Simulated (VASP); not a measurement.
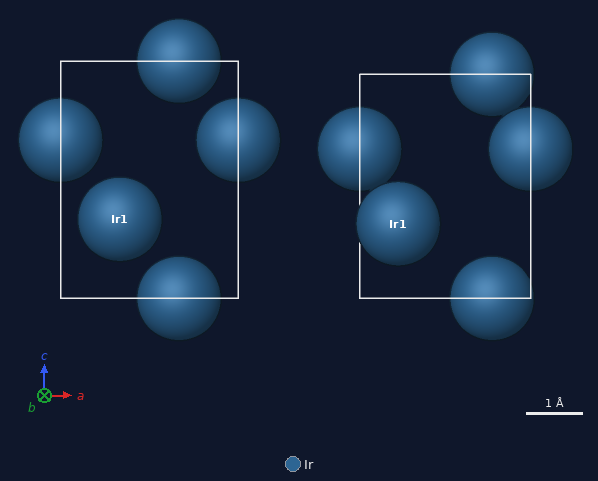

Two geometries of crystalline Ir (a generated structure, set up in P3_121), drawn at one scale. One is the start of a relaxation, the other its converged end. Style: spheres-only. Shown: the cell of the calculation, along the b axis.

Method: Kohn-Sham DFT of a periodic cell, r2SCAN, VASP PAW PBE potentials, recommended (VASP 6.6.1). Set-up: plane-wave cutoff 600 eV; k-point mesh 6 × 6 × 4; occupations gaussian; smearing width 0.1 eV; no spin polarisation.

> Which one is relaxed?

The left one is the relaxed one. The run lets cell and atoms move. Over 14 geometry steps the energy falls by 3544 meV per atom. The largest force component goes from 24 to 0.014 eV/Å. The pressure goes from 157.93 to −0.13 GPa. The largest moves relative to the cell, 0.40 Å, are those of Ir atoms. The volume changes by +14.3 %, with a = b 3.546 → 3.682 Å (+3.8 %), c 4.023 → 4.262 Å (+6.0 %). Some distances before and after: Ir–Ir 1.927 → 2.558 Å, Ir–Ir 2.790 → 2.556 Å. Among the angles between lasting bonds that change: Ir–Ir–Ir 156.3° → 179.9°, Ir–Ir–Ir 65.5° → 87.9°, Ir–Ir–Ir 161.2° → 180.0°. The space group (tolerance 0.01 Å) goes from P3_121 (No. 152) to R-3m (No. 166). At step 1 the optimiser overshot: the energy rose above the start, and later steps came back. The volume changes by over a tenth within one run on a fixed set of plane waves, so the end point should be relaxed again from the new cell.

Limits of the set-up: the k-point mesh may be coarse for a cell with partly filled bands.

Timing: the r2SCAN cell relaxation behind this (3 atoms in its input) took 13 min (wall time) on one MPI rank of AMD EPYC 9R45 (Zen 5). Command: `mpirun -np 1 vasp_std > vasp.out`. The host was shared with other jobs, which can slow a run.
